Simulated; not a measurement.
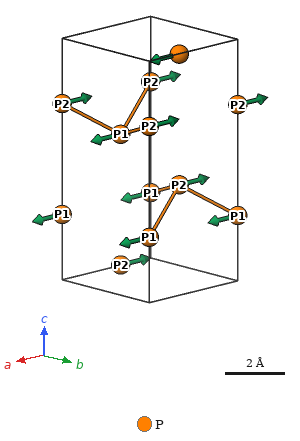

One vibrational mode of a crystal of P (a generated structure) at the zone centre. The green arrows are the displacements of the atoms (eigenvector over the root of the mass), of arbitrary overall length and sign. A ball-and-stick model of the conventional cell (3 times the calculation's cell), seen from a free direction. Lengths and directions refer to the drawn axes.

Theory: DFT PBE, scalar-relativistic, plane waves, PAW.

Input
```yaml
crystal:
  lattice:
    - [3.0098190866, -1.737699648, -0.0017804725]
    - [3.0098190866, 1.737699648, -0.0017804725]
    - [-2.0047444008, 0.0, 3.0745029933]
  atoms:
    - { symbol: P, position: [0.2704529614, 0.2704529614, 0.8113533343] }
    - { symbol: P, position: [0.7295470386, 0.7295470386, 0.1886466657] }
basis:
  ecutwfc: 420
kpoints:
  mp_grid: { grid: [20, 20, 18] }
hamiltonian:
  xc: pbe
scf:
  occupations: { method: fermi_dirac, width: 0.15 }
output:
  eigenvalues: true
phonons:
  method: dfpt
  eigenvectors: true
```

Command:
```bash
dft run input.yaml --threads 1 --pin off --max-ram 2560MiB --backend cpu --events-out ev --progress --plain --runs-dir out
```

The frequencies depend somewhat on the k-mesh and the smearing.

Describe the mode and give its frequency.

Answer. This is the E_g mode (doubly degenerate; one member of the set is drawn) at 263 cm⁻¹, the lowest optical level, Raman-active by symmetry. All motion is along a; atoms of one kind move against one another, with no net shift of their sublattice; it stretches short P–P bonds (2.32 Å).

Cost: the PBE phonon run behind this took 2.8 min of wall time on one thread of Arm Neoverse V1, with a peak memory of 1.7 GiB. The host was shared with other jobs. The program was a development build.
